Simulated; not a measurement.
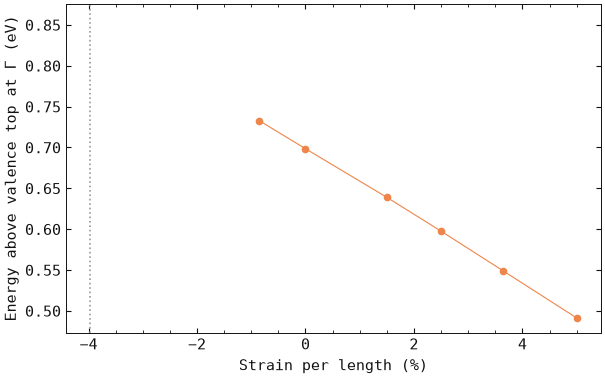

Lowest conduction level at Γ, counted from the valence-band top at Γ. One run is left out (dotted line).

System: zincblende ZnO, space group F-43m (No. 216), 2 atoms in the primitive cell, relaxed with r2SCAN; unstrained, cubic a = 4.553 Å. All lengths are scaled by the strain listed; symmetry fixes the atoms. Points keep the names and reduced coordinates of the unstrained primitive cell. Method: PBE, built-in PAW set, no spin polarisation, no spin-orbit coupling, 10×10×10 k mesh, 420 eV cutoff, Fermi-Dirac smearing of 0.02 eV.

```csv
strain,Γ (eV)
−0.85 %,0.73
0 %,0.70
+1.5 %,0.64
+2.5 %,0.60
+3.65 %,0.55
+5 %,0.49
```

### Estimate the values at −3.97 %.

A fit through the other points gives 0.86 eV at Γ (a straight line). The run itself gives 0.86 eV, within 0.01 eV of the estimate.

### How fast does it move with strain?

A straight line through the points has a slope of −41 at Γ (meV for each 1 % of strain).

LDA, GGA and most meta-GGA functionals understate gaps. The usual form of ZnO is wurtzite.

Cost: 7 timed runs behind this (PBE single point; inputs of 2 atoms) needed 0.55 to 1.3 s of wall time each (median 1.2 s), on 2 to 4 threads of Arm Neoverse V1 (where recorded). Some hosts were shared, so the times are rough. The program was a development build.
